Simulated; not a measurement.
# Calculations on Cd48S47

**1. Relaxation**

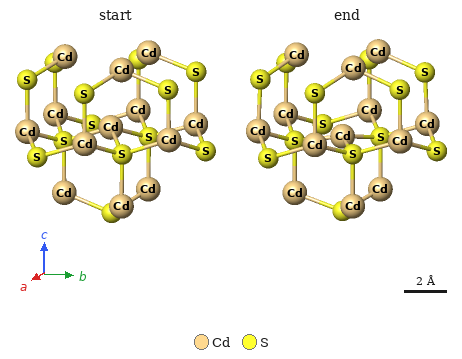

The structure of a defect cell of composition Cd48S47 (cell charge +1) before (left) and after (right) a relaxation, at one scale.

Style: ball-and-stick. Shown: the atoms within 5.0 Å of the atom that moves most (axes of the cell of the calculation (origin shifted)), slightly off an axis.

Level of theory: DFT, PBEsol, PAW, plane waves. (plane-wave cutoff 420 eV; k-point mesh 1 × 1 × 1; mesh shifted by (0.25, 0.25, 0.25); collinear spin; atoms relaxed in a fixed cell; force threshold 0.03 eV/Å; at most 80 steps)

Q: Summarise the run.

A: Over 8 geometry steps the energy falls by 0.556 eV per cell of the calculation. The largest force component goes from 0.58 to 0.021 eV/Å. The atom that moves furthest is a Cd atom (0.44 Å along −c). Largest moves by element: Cd 0.44 Å, S 0.12 Å. The lattice vectors keep their values. Near-neighbour distances that change, for instance: Cd–S 2.563 → 2.461 Å, Cd–S 2.548 → 2.454 Å, Cd–S 2.460 → 2.531 Å, Cd–S 2.524 → 2.455 Å. Bond angles that change, for instance: Cd–S–Cd 108.8° → 98.9°, Cd–S–Cd 108.2° → 98.9°, S–Cd–S 108.3° → 117.3°.

Limits of the set-up: the cell is charged, on a uniform background, and energies carry no finite-size correction.

**2. Relaxation**

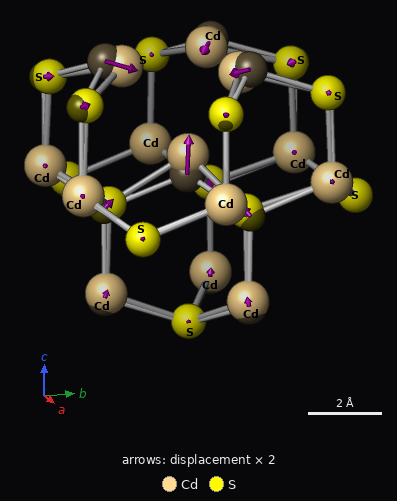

A relaxation of a defect cell of composition Cd$_{48}$S$_{47}$. The starting structure is drawn faded, the final one solid; purple arrows show the displacements, magnified 2 times.

Style: ball-and-stick. Shown: the atoms within 5.0 Å of the atom that moves most (axes of the cell of the calculation (origin shifted)), slightly off an axis.

Level of theory: DFT, PBEsol, PAW, plane waves. (plane-wave cutoff 420 eV; k-point mesh 1 × 1 × 1; mesh shifted by (0.25, 0.25, 0.25); collinear spin; atoms relaxed in a fixed cell; force threshold 0.03 eV/Å; at most 80 steps)

Describe the change and its energy.

Answer. The atom that moves furthest is a Cd atom (0.56 Å along +c). Largest moves by element: Cd 0.56 Å, S 0.20 Å. The lattice vectors keep their values. Some distances before and after: Cd–S 2.463 → 2.580 Å, Cd–S 2.474 → 2.570 Å, Cd–S 2.524 → 2.592 Å, Cd–S 2.460 → 2.528 Å. Among the angles between lasting bonds that change: Cd–S–Cd 108.2° → 120.9°, S–Cd–S 111.1° → 98.5°, Cd–S–Cd 108.8° → 121.0°. Over 6 geometry steps the energy falls by 1.042 eV per cell of the calculation. The largest force component goes from 0.69 to 0.016 eV/Å. The program noted that the starting moments weren't kept. Cost: 15 s on 1 × NVIDIA GB200 with 8 threads of Arm Neoverse-V2, peak memory 2.7 GiB.

**3. Defect**

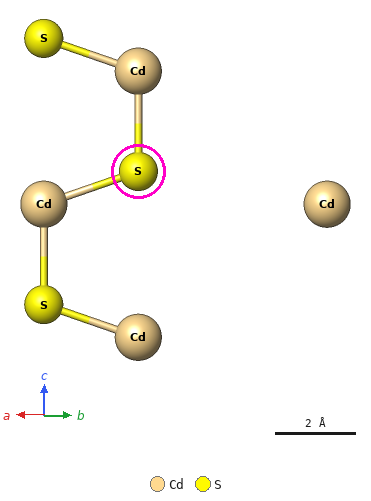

Perfect CdS. Style: ball-and-stick. Shown: the atoms within 5.4 Å of one point, in a slice 3.4 Å thick across the line of sight, along [110].

Method: DFT, PBEsol, PAW, plane waves. Set-up: plane-wave cutoff 420 eV; k-point mesh 1 × 1 × 1; mesh shifted by (0.25, 0.25, 0.25); collinear spin. Fermi-Dirac smearing of 0.01 eV. A uniform background neutralises the charged cell. The axes drawn are those of the host's conventional cell.

A sulfur atom is taken out (a vacancy) at the ringed place, in charge state +1. The supercell has 96 sites, and the atoms are relaxed at the host's cell.

> How do the neighbours respond?

Around the empty S site the host had 4 Cd at 2.51 to 2.53 Å; after relaxation the nearest atoms are 4 Cd at 2.49 to 2.96 Å. Of the host's atoms, a cadmium atom moves furthest from its site, by 0.43 Å. The cell's net moment is 1.00 μB.

The relaxed defect, seen from the same direction:

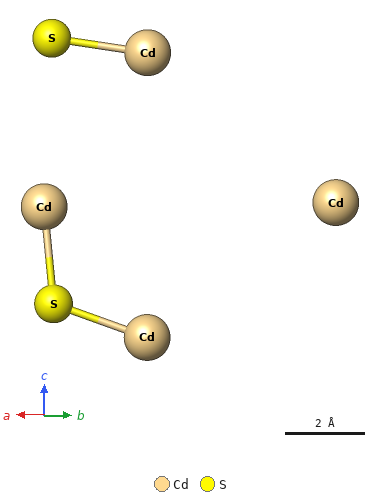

Limits of the set-up: the cell is charged, on a uniform background, and energies carry no finite-size correction.

**4. Defect**

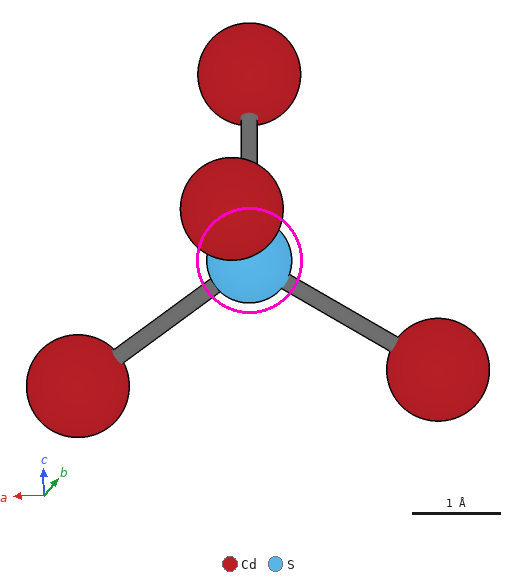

Perfect CdS. A ball-and-stick model of the atoms within 3.3 Å of one point, seen from a free direction.

Level of theory: DFT, PBEsol, PAW, plane waves. Settings: plane-wave cutoff 420 eV; k-point mesh 1 × 1 × 1; mesh shifted by (0.25, 0.25, 0.25); collinear spin. Fermi-Dirac smearing of 0.01 eV. The axes drawn are those of the host's conventional cell.

A sulfur atom is taken out (a vacancy) at the ringed place, in charge state 0. The supercell has 96 sites, and the atoms are relaxed at the host's cell.

Question: How do the neighbours respond?

Answer: Around the empty S site the host had 4 Cd at 2.51 to 2.53 Å; after relaxation the nearest atoms are 4 Cd at 1.95 to 2.14 Å. Of the host's atoms, a cadmium atom moves furthest from its site, by 0.58 Å. The cell ends without a net magnetic moment.

The relaxed defect, seen from the same direction:

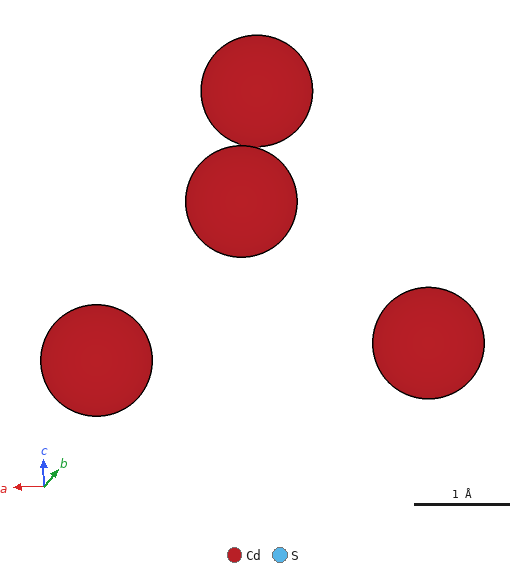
